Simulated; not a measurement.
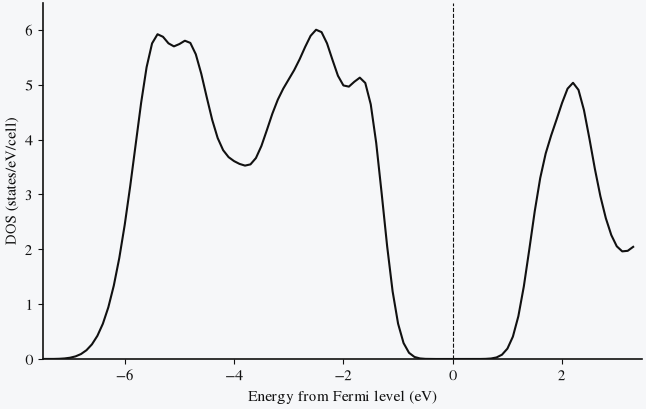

Density of states. Energies are counted from the Fermi level. The DOS curve is built from the levels of the k mesh with Gaussians 0.55 eV wide, which also blur the band edges; ripples of that width can come from the mesh.

Calculation on ZrTiO$_{4}$, space group P-4m2 (No. 115), 6 atoms in the cell, relaxed with r2SCAN; a = 3.490 Å, c = 5.208 Å (tetragonal axes).

Computed with an electronic-structure code: PBE, built-in PAW set, no spin polarisation, no spin-orbit coupling, 8×8×6 k mesh, 420 eV cutoff, Fermi-Dirac smearing of 0.02 eV.

Metal or insulator, going by the density of states?

Answer. There is a gap; over the k points computed it is 2.43 eV.

LDA, GGA and most meta-GGA functionals understate gaps. The cell is at 5 GPa in this functional. The cell was built by a generator and needn't be a form met in nature.

The PBE band structure behind this (6 atoms in its input) needed 5.1 s of wall time on 4 threads of Arm Neoverse V2, with a peak memory of 0.4 GiB. The host was shared, so the time is rough. The program was a development build.
